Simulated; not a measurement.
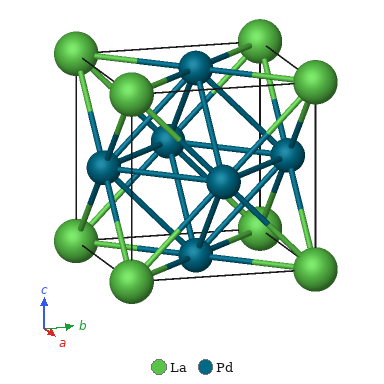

Ball-and-stick drawing of the structure, looking from a general direction. The lines enclose the simulation cell; boundary atoms appear with their images.

This input was run:
```yaml
crystal:
  lattice:
    - [4.2422999859, 0.0, 0.0]
    - [0.0, 4.2422999859, 0.0]
    - [0.0, 0.0, 4.2422999859]
  atoms:
    - { symbol: La, position: [0.0, 0.0, 0.0] }
    - { symbol: Pd, position: [0.0, 0.5, 0.5] }
    - { symbol: Pd, position: [0.5, 0.5, 0.0] }
    - { symbol: Pd, position: [0.5, 0.0, 0.5] }
basis:
  ecutwfc: 420
  ecutrho_ratio: 4
kpoints:
  mp_grid: { grid: [6, 6, 6] }
hamiltonian:
  xc: pbe
scf:
  occupations: { method: gaussian, width: 0.05 }
output:
  forces: true
  stress: true
  eigenvalues: true
```
Run as:
```sh
dft run input.yaml --threads 8 --pin off --max-ram 12288MiB --backend cpu --events-out ev --progress --plain --runs-dir out
```

Computational set-up: DFT PBE, scalar-relativistic, plane waves, PAW, wavefunction cutoff 420 eV, a 6×6×6 grid in reciprocal space, Gaussian smearing of 0.05 eV, no spin polarisation.

Question: How large a gap does the method give, if there is one?

Answer: No gap: in this calculation bands cross the Fermi level.

Question: What pressure does the calculation give for this cell?

Answer: The computed pressure is -0.6 GPa (stretched: it would shrink).

Its origin is a structure type known for this compound. The cell was then set to another volume. It went into a calculation with the program.

Run time: the PBE single point behind this (4 atoms in its input) took 1.4 s of wall time on 8 threads (processor not recorded). The program was a development build.
